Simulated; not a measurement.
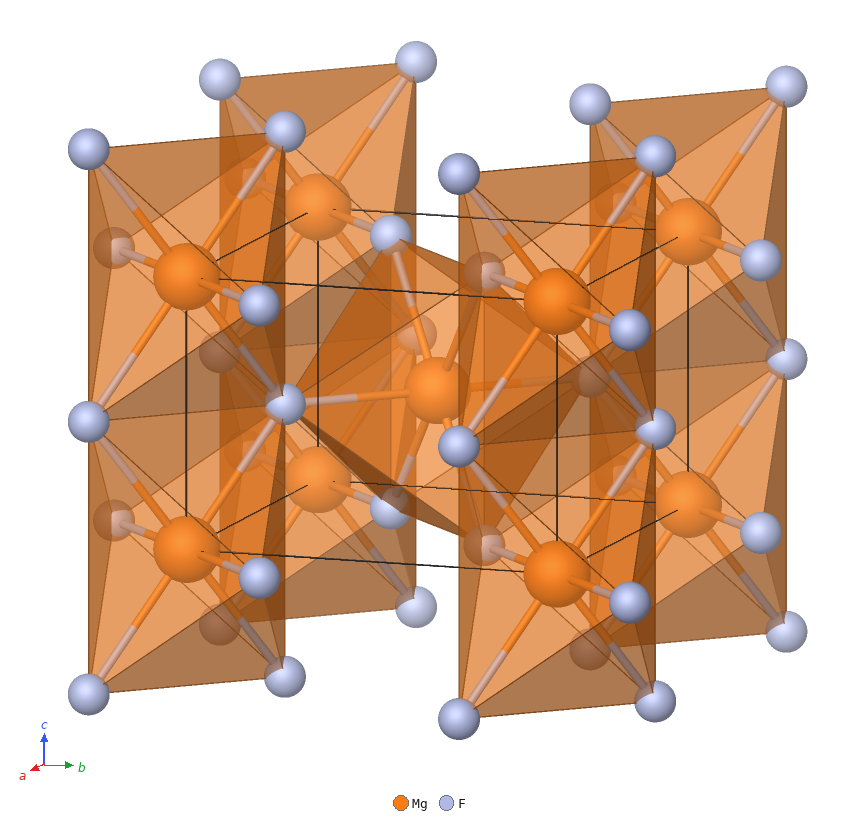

Crystal structure, polyhedral style, seen slightly off an axis. The frame is the conventional unit cell; atoms at its boundary are shown with their periodic copies. Some neighbours outside the box are added.

MgF₂, rutile, space group P4_2/mnm (No. 136), a = 4.437 Å, b = 4.437 Å, c = 3.134 Å, α = 90.00°, β = 90.00°, γ = 90.00°. Starting structure: a structure type filled with these elements by a generator (whether the compound takes this form wasn't checked). The cell was then strained or its atoms displaced on purpose. An electronic-structure calculation with the program was run on it.

This one geometry was computed with an electronic-structure code (DFT, plane waves, PAW) at three levels of theory: PBE, r2SCAN and HSE06. It was relaxed with r2SCAN and then strained.

> Which level gives the highest pressure at this volume, and what does that say about its equilibrium volume?

Highest: PBE (11.3 GPa), which points to the largest equilibrium volume. Lowest, with the smallest volume: r2SCAN (6.0 GPa). Levels within 0.5 GPa of each other can't be told apart.

> How does the band gap change with the level of theory?

PBE: a gap of 7.43 eV, direct; r2SCAN: a gap of 8.34 eV, direct; HSE06: a gap of 9.76 eV, direct.

> Collect the results in a table.

| level | cutoff (eV) | k-mesh of the run's cell | gap (eV) | pressure (GPa) |
| --- | --- | --- | --- | --- |
| PBE | 420 | 6×6×8 | 7.43 | 11.3 |
| r2SCAN | 500 | 6×6×8 | 8.34 | 6.0 |
| HSE06 | 420 | 4×4×6 | 9.76 | 7.1 |

Gaps are taken on the k-mesh, the band path or extra points of each run.

Wall time of the runs with 6 atoms in the input: PBE single point, 2.7 s on 2 threads; r2SCAN single point, 5.6 s on 2 threads; HSE06 single point, 24 s on one NVIDIA H100 GPU, with 2 threads. They ran on 2 threads of AMD EPYC 7R13 (Zen 3), plus one NVIDIA H100 GPU for one of the runs. This isn't a like-for-like benchmark. The hosts were shared, so the times are rough. The program was a development build.
